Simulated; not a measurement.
Band-structure calculation of La₂O₃

- system: La₂O₃ (P-3m1, 5 atoms in the cell)
- method: DFT, r2SCAN+rVV10, plane waves, PAW, no spin polarisation

The structure was built on a prototype by a generator. The geometry comes from this level: r2scan-rvv10. Figures and captions count atoms from 1; the log counts them from 0 in places.

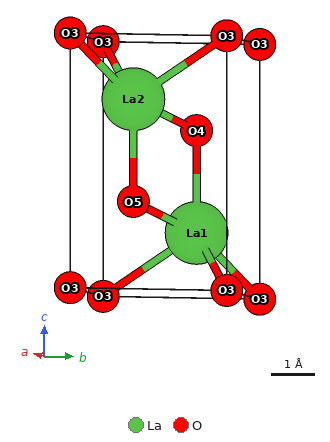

Fig. 1: The structure (ball-and-stick view of the cell of the calculation, seen at an oblique angle; atoms are numbered from 1 in the order of the input).

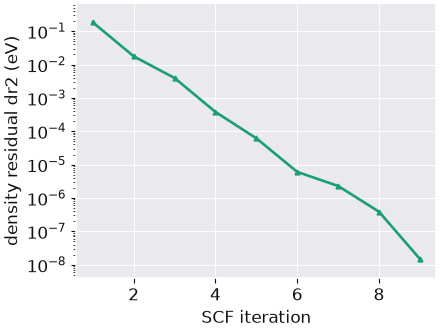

Fig. 2: Convergence of the self-consistent field: density residual dr2 against the SCF iteration. The residual falls at every step.

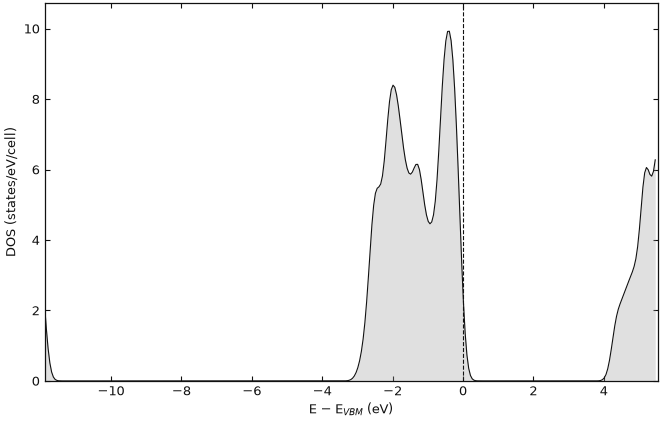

Fig. 3: Density of states (the curve is built from the levels of the k mesh with Gaussians 0.3 eV wide, which also blur the band edges), with energies from the valence-band top. There is a gap of 4.17 eV on the k-point mesh. Small ripples come from the finite k-point mesh.

The input that produced these results follows, with the program's output.

**Input file**
```yaml
crystal:
  lattice:
    - [3.9293303744, 0.0, 0.0]
    - [-1.9646651872, 3.402899924, 0.0]
    - [0.0, 0.0, 6.0722446591]
  atoms:
    - { symbol: La, position: [0.3333333333, 0.6666666667, 0.2450799383] }
    - { symbol: La, position: [0.6666666667, 0.3333333333, 0.7549200617] }
    - { symbol: O, position: [0.0, 0.0, 0.0] }
    - { symbol: O, position: [0.3333333333, 0.6666666667, 0.6467292318] }
    - { symbol: O, position: [0.6666666667, 0.3333333333, 0.3532707682] }
kpoints:
  mp_grid: { grid: [12, 12, 6] }
  band_path:
    path:
      - [0.0, 0.0, 0.0]
      - [0.5, 0.0, 0.0]
      - [0.3333333333, 0.3333333333, 0.0]
      - [0.0, 0.0, 0.5]
      - [0.5, 0.0, 0.5]
      - [0.3333333333, 0.3333333333, 0.5]
    npoints: 1
hamiltonian:
  xc: r2scan
  dispersion: rvv10
scf:
  occupations: { method: fermi_dirac, width: 0.03 }
  n_extra_bands: 5
output:
  forces: true
  stress: true
  eigenvalues: true
```

Command:
```bash
dft run input.yaml --threads 2 --pin off --max-ram 2211MiB --backend cpu --events-out ev --progress --plain --runs-dir out
```

**What the program printed**
```
scf.n_extra_bands = 5 over 20 filled bands (N_el = 40.0): the run solves 25 bands
Engine: dft, aarch64-unknown-linux-gnu
Pseudopotentials: kind: paw
Pseudopotential: La, paw, valence charge 11, recommended cutoff 500 eV (meta_gga), La.paw
Pseudopotential: O, paw, valence charge 6, recommended cutoff 500 eV (meta_gga), O.paw
Functional definition: r2SCAN+rVV10
  parameter k0 = 0.174
  parameter k1 = 0.065
  parameter a1 = 4.9479
  exchange = r2scan_x(k0 = k0, k1 = k1, a1 = a1)
  correlation = r2scan_c + rvv10(11.95, 0.0093)
Crystal: 5 atoms, lattice volume = 81.193 Å³
Basis set: ecut = 500 eV, 2057 PW (Γ), exchange–correlation on 144×144×200 points (64 copies of the dense FFT grid, shifted against one another)
Bands: 25, of which v1, the nominal top of the filled ones, is band 20 counted from 1 (19 counted from 0)
Symmetry: 12 space group operations
Space group: P-3m1 (ITA 164), of the structure as read, at distance tolerance 4.3e-5 Å
k-points: 100 of 864
Non-local potential: La, projectors of the file, l = 0: 3, l = 1: 2, l = 2: 2, l = 3: 3
Non-local potential: O, projectors of the file, l = 0: 2, l = 1: 2, l = 2: 1
PAW form: soft (Blöchl's): semilocal exchange-correlation on the pseudo side does not see the compensation charge
rVV10 density: all electrons in the spheres
PAW frozen core: La, regenerated for the run's functional (the file was generated under x = pbe(κ = 0.804, μ = 0.2195149727645171), c = pbe(β = 0.06672455060314922))
PAW frozen core: O, regenerated for the run's functional (the file was generated under x = pbe(κ = 0.804, μ = 0.2195149727645171), c = pbe(β = 0.06672455060314922))
PAW one-centre angular grid: La, 974 points (default); XC on 160 Gauss nodes
PAW one-centre angular grid: O, 302 points (default); XC on 160 Gauss nodes
Initial density: superposition of atomic densities (neutral atoms: chi_scale 0, normalization atom), corrected by the library's trained network
Initial wavefunctions: pseudopotential atomic-orbital guess
Functional: x = r2scan, c = r2scan + rvv10(b = 11.95, C = 0.0093); τ floored in thin density (d = 2e-4 eV/Å³)
SCF iter   1: F=—  HF=-14240.516599 eV  |F-HF|=—  |Δ(HF+E_count)|=         —  Δρ=1.26e-2  dr2=1.84e-1  dr2_τ=1.84e-1  ethr=1.77e-3  ⟨swp⟩=6.3  Hψ=12707  notcnv=0
preconditioner: auto → Resta (q_TF=auto, 2.425 Å⁻¹)  ε∞=4.2  [insulator: Δε(μ)=4.421 eV  Ē_g=13.737 eV  σ=0.030 eV  W_gap=1.00  n_scr=22 (ndim 8)  ℏωp=24.7 eV  f_vac=0.023  D(μ)=0.00/eV (n_scr^D=0)  ε∞_Penn≈4.2]
SCF iter   2: F=—  HF=-14240.659376 eV  |F-HF|=—  |Δ(HF+E_count)|=   1.43e-1  Δρ=6.25e-3  dr2=1.76e-2  dr2_τ=5.67e-3  ethr=4.60e-4  ⟨swp⟩=4.6  Hψ=6035  notcnv=0  defer=100
SCF iter   3: F=—  HF=-14240.655516 eV  |F-HF|=—  |Δ(HF+E_count)|=   3.86e-3  Δρ=2.22e-3  dr2=3.93e-3  dr2_τ=3.65e-4  ethr=4.40e-5  ⟨swp⟩=4.2  Hψ=5231  notcnv=0  defer=101
SCF iter   4: F=—  HF=-14240.654908 eV  |F-HF|=—  |Δ(HF+E_count)|=   6.08e-4  Δρ=8.65e-4  dr2=3.78e-4  dr2_τ=7.23e-5  ethr=9.82e-6  ⟨swp⟩=3.7  Hψ=4833  notcnv=0  defer=101
SCF iter   5: F=—  HF=-14240.654921 eV  |F-HF|=—  |Δ(HF+E_count)|=   1.24e-5  Δρ=3.10e-4  dr2=6.13e-5  dr2_τ=1.06e-5  ethr=9.45e-7  ⟨swp⟩=2.1  Hψ=4648  notcnv=0  defer=100
SCF iter   6: F=—  HF=-14240.654928 eV  |F-HF|=—  |Δ(HF+E_count)|=   6.80e-6  Δρ=8.86e-5  dr2=6.01e-6  dr2_τ=4.41e-7  ethr=1.53e-7  ⟨swp⟩=2.2  Hψ=4415  notcnv=0  defer=100
SCF iter   7: F=—  HF=-14240.654929 eV  |F-HF|=—  |Δ(HF+E_count)|=   1.04e-6  Δρ=4.98e-5  dr2=2.28e-6  dr2_τ=1.43e-7  ethr=1.50e-8  ⟨swp⟩=2.0  Hψ=4214  notcnv=0  defer=100
SCF iter   8: F=—  HF=-14240.654928 eV  |F-HF|=—  |Δ(HF+E_count)|=   3.35e-7  Δρ=2.07e-5  dr2=3.85e-7  dr2_τ=7.99e-9  ethr=5.69e-9  ⟨swp⟩=2.2  Hψ=3371  notcnv=0  defer=100
SCF iter   9: F=-14240.654928 eV  HF=-14240.654928 eV  |F-HF|=1.18e-8  |Δ(HF+E_count)|=   7.16e-8  Δρ=4.14e-6  dr2=1.48e-8  dr2_τ=3.00e-10  ethr=2.50e-10  ⟨swp⟩=15.3  Hψ=13064  notcnv=0
SCF 1 converged in 9 iterations: F = -14240.654928 eV  dr2 = 1.48e-8
  greatest PAW one-centre occupation: 0.968 electrons in one spin orbital (limit 2), on the La atom at site 1 (counted from 0), in its partial waves of l = 0
NSCF: frozen V_eff on 6 k-points
SCF converged after 9 iterations
Free energy (F): -14240.654928 eV
Harris-Foulkes:  -14240.654928 eV  (|F-HF|=1.18e-8)
Internal energy: -14240.654928 eV  (E = F + TS)
E sigma→0 (E₀):  -14240.654928 eV
Fermi energy:    11.646659 eV
--- Per-component energies (eV) ---
  E_band       = -28.330063
  E_kinetic    = 915.813473
  E_local      = -1520.823828  (includes V_loc(G=0)·N_el)
  E_nonlocal   = 331.393859
  E_hartree    = 544.269596
  E_xc         = -483.578988
  E_vxc        = -643.289688  (∫ρ·V_xc dr)
  E_paw        = -11355.670637  (= ΣΔE_a)
  E_vpaw       = -237.070247  (= ΣTr[D̂ρ^β])
  E_aug_tail   = 0.002239  (compensation charges beyond the density's cutoff)
  E_vtau       = 37.100654  (kinetic-family band-sum trace: ∫τ·v_τ [+ j·A + Jᵃ·Aᵃ] dr)
  E_ewald      = -2672.101845
  E_core_change = 0.041202  (= ΣΔE_core)
  E_smearing   = -0.000000  (= −TS)
  E_closure    = 0.000000  (closes the sum)
  Σ components = -14240.654928   (vs F -14240.654928, Δ=0.00e0)
--- Forces (eV/Å), atoms counted from 1 ---
  atom   1  La     0.00000000     0.00000000    -0.00114024
  atom   2  La    -0.00000000    -0.00000000     0.00114024
  atom   3  O      0.00000000     0.00000000     0.00000000
  atom   4  O      0.00000000    -0.00000000     0.00340832
  atom   5  O      0.00000000     0.00000000    -0.00340832
  max |Σ_I F_I| component: 3.73e-17 eV/Å
--- Stress (GPa, compression-positive) ---
       -0.026102       0.000000       0.000000
        0.000000      -0.026102      -0.000000
        0.000000       0.000000       0.029646
  P = ⅓ Tr σ = -0.0075 GPa (-0.075 kbar)
--- Band table (eV; the first three rows and the last of 100) ---
  k-point 0: bands = ["-21.1323", "-20.8576", "-8.3087", "-7.1863", "-6.6842", "-4.1369", "-4.1369", "-3.8922", "-3.8922", "-3.7997", "-3.2107", "7.0553", "7.0553", "7.2849", "7.2849", "7.4110", "7.8431", "9.1201", "9.1201", "9.3882", "14.2641", "14.5830", "14.5830", "15.3009", "15.5110"]
  k-point 1: bands = ["-21.1148", "-20.8765", "-8.2692", "-7.1835", "-6.7494", "-4.1223", "-4.1223", "-3.9073", "-3.9073", "-3.7741", "-3.1961", "6.9235", "6.9235", "7.1822", "7.4088", "7.4088", "8.0722", "9.1443", "9.1443", "9.2438", "14.3456", "14.6258", "14.6258", "15.3753", "15.4112"]
  k-point 2: bands = ["-21.0668", "-20.9275", "-8.1795", "-7.1879", "-6.8772", "-4.0839", "-4.0839", "-3.9467", "-3.9467", "-3.7288", "-3.1645", "6.7761", "6.7761", "6.9355", "7.5366", "7.5366", "8.3467", "8.9355", "9.1981", "9.1981", "14.5432", "14.7088", "14.7088", "15.2325", "15.5605"]
  k-point 99: bands = ["-20.8299", "-20.8299", "-8.7244", "-8.7244", "-7.1384", "-4.7365", "-4.1669", "-4.1669", "-3.7692", "-2.7082", "-2.7082", "7.2011", "7.2011", "7.8121", "8.0994", "8.0994", "8.9428", "9.2415", "9.2415", "9.2970", "14.1517", "14.8497", "15.0424", "15.0424", "15.3963"]
```

**File bands.tsv**
```
# k_distance	band_0	band_1	band_2	band_3	band_4	band_5	band_6	band_7	band_8	band_9	band_10	band_11	band_12	band_13	band_14	band_15	band_16	band_17	band_18	band_19	band_20	band_21	band_22	band_23	band_24
# fermi_ev = 11.646659
# lock_threshold_ev = 1e-6
# [0, 0, 0] at k_distance = 0.000000
# [0.5, 0, 0] at k_distance = 0.923210
# [0.3333333333, 0.3333333333, 0] at k_distance = 1.456226
# [0, 0, 0.5] at k_distance = 2.641171
# [0.5, 0, 0.5] at k_distance = 3.564381
# [0.3333333333, 0.3333333333, 0.5] at k_distance = 4.097397
# levels_relative_to = fermi_ev
# free_energy_ev = -14240.654928
# largest_residual_norms_ev = 1.342e-3 1.430e-3 4.135e-4 2.512e-3 4.584e-4 1.196e-3 2.172e-3 1.545e-3 1.680e-3 1.525e-3 6.339e-4 7.497e-4 8.313e-4 7.692e-4 7.379e-4 9.908e-4 1.063e-3 6.722e-4 1.569e-3 1.625e-3 3.524e-3 1.640e-3 1.329e-3 3.620e-3 1.249e-3
0.000000	-32.779006	-32.504224	-19.955312	-18.832996	-18.330906	-15.783543	-15.783543	-15.538853	-15.538853	-15.446310	-14.857311	-4.591367	-4.591367	-4.361762	-4.361762	-4.235626	-3.803513	-2.526566	-2.526566	-2.258458	2.617399	2.936369	2.936369	3.654203	3.864315
0.923210	-32.540079	-32.451773	-20.296892	-20.274219	-18.479697	-16.439931	-16.168788	-15.708939	-15.656191	-14.331199	-14.234252	-4.358464	-4.174872	-4.094838	-3.395995	-2.883040	-2.863243	-2.796432	-2.544459	-2.423827	2.137340	3.113548	3.638121	3.695430	3.780926
1.456226	-32.477292	-32.477292	-20.295579	-20.295579	-18.820941	-16.176360	-16.176360	-16.093572	-15.680231	-14.097931	-14.097931	-3.742249	-3.742249	-3.738360	-3.439198	-3.439198	-2.956483	-2.956483	-2.936594	-2.231672	2.055845	3.156832	3.156832	3.496175	3.880639
2.641171	-32.658184	-32.630887	-19.773643	-18.848154	-18.582407	-15.698061	-15.698061	-15.626320	-15.626320	-15.355522	-14.794355	-4.925788	-4.925788	-4.797940	-4.066376	-4.066376	-3.139314	-2.921959	-2.419208	-2.419208	3.075184	3.102063	3.102063	3.422871	3.919357
3.564381	-32.502531	-32.488488	-20.510705	-20.215971	-18.348230	-15.950678	-15.944329	-15.918584	-15.838046	-14.844856	-13.931862	-5.140386	-4.324346	-3.651986	-3.357004	-3.144234	-3.079168	-2.844498	-2.495954	-2.113548	2.791971	2.931532	3.583087	3.691837	3.751806
4.097397	-32.476515	-32.476515	-20.371022	-20.371022	-18.785041	-16.383111	-15.813598	-15.813598	-15.415902	-14.354857	-14.354857	-4.445525	-4.445525	-3.834532	-3.547254	-3.547254	-2.703852	-2.405151	-2.405151	-2.349697	2.505021	3.203038	3.395734	3.395734	3.749667
```

**Results in brief**

```json
{"quantity": "outcome", "value": "converged"}
{"quantity": "space group (tolerance 0.01 Å)", "value": "P-3m1 (164)"}
{"quantity": "electrons treated", "value": "40"}
{"quantity": "free energy", "value": "−14240.6549 eV"}
{"quantity": "Fermi energy", "value": "11.647 eV"}
{"quantity": "gap on the k-point mesh", "value": "4.17 eV"}
{"quantity": "pressure", "value": "−0.01 GPa"}
{"quantity": "largest force (length of the vector)", "value": "0.003 eV/Å"}
{"quantity": "hardware", "value": "2 threads of Arm Neoverse V1, 24 GiB of memory available, shared host"}
{"quantity": "wall time", "value": "24 s (CPU time 47 s)"}
{"quantity": "peak memory", "value": "0.8 GiB"}
```
